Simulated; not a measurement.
Consider ZnSnP2.

Input

```
crystal:
  lattice:
    - [2.0109418977, 1.1610178459, 6.5133034284]
    - [-2.0109418977, 1.1610178459, 6.5133034284]
    - [0.0, -2.3220356919, 6.5133034284]
  atoms:
    - { symbol: Zn, position: [1.0089309797, 0.0089309797, 0.0089309797] }
    - { symbol: Sn, position: [0.4923384464, 0.4923384464, 0.4923384464] }
    - { symbol: P, position: [0.3665015364, 0.3665015364, 0.3665015364] }
    - { symbol: P, position: [0.8822290375, 0.8822290375, 0.8822290375] }
kpoints:
  mp_grid: { grid: [8, 8, 8] }
  band_path:
    path:
      - [0.0, 0.0, 0.0]
      - [-0.5, -0.5, -0.5]
      - [-0.5, -0.1875345113, -0.8124654887]
      - [-0.1875345113, 0.1875345113, -0.5]
      - [0.0, 0.0, -0.5]
      - [0.0, 0.3437672557, -0.3437672557]
      - [-0.3437672557, 0.0, -0.6562327443]
      - [-0.5, 0.0, -0.5]
      - [-0.070638, -0.070638, -0.070638]
    npoints: 1
hamiltonian:
  xc: r2scan
scf:
  occupations: { method: fermi_dirac, width: 0.02 }
  n_extra_bands: 5
output:
  forces: true
  stress: true
  eigenvalues: true
  write_density: true
  write_potential: true
  elf: true
  volumetric_format: npy
```

Run with:

```sh
dft run input.yaml --threads 2 --pin off --max-ram 2211MiB --backend cpu --events-out ev --progress --plain --runs-dir out
```

Below, planes, directions and counts refer to the conventional cell (a = 4.02 Å, b = 4.02 Å, c = 19.54 Å, α = 90.00°, β = 90.00°, γ = 120.00°).

Space group R3m; started from the II-IV-V2 ordering on zincblende lattice prototype, which need not be the ambient phase; changed on purpose from its base cell (epitaxial xy strain +0.5%).

Theory: DFT, r2SCAN, plane waves, PAW.

Q: Predict the valence pseudo-density and electron localisation function between the atoms.

A: Sn–P (2.46 Å): ρ at the midpoint is about 0.55 e/Å³; the ELF peaks at about 0.80 in the valence shell of P, 1.0 Å from its nucleus, and is about 0.65 at the midpoint.
Zn–P (2.48 Å): ρ at the midpoint is about 0.4 e/Å³; the ELF peaks at about 0.95 in the valence shell of P, 0.7 Å from its nucleus, and is about 0.60 at the midpoint.

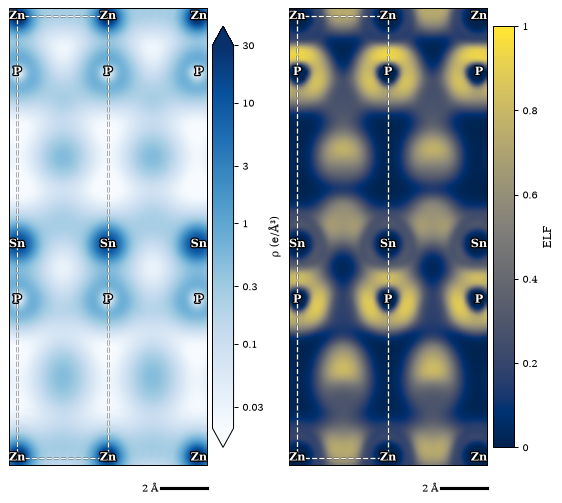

Computed valence pseudo-density and electron localisation function on the (100) plane of the conventional cell, in this order. 

The density is the valence pseudo-density of a PAW calculation; it isn't the true density close to the nuclei.

Run time: a run of the r2SCAN single point behind this (4 atoms in its input) took 49 s of wall time on 2 threads of Arm Neoverse N1. The host was shared, so the time is rough. The program was a development build.
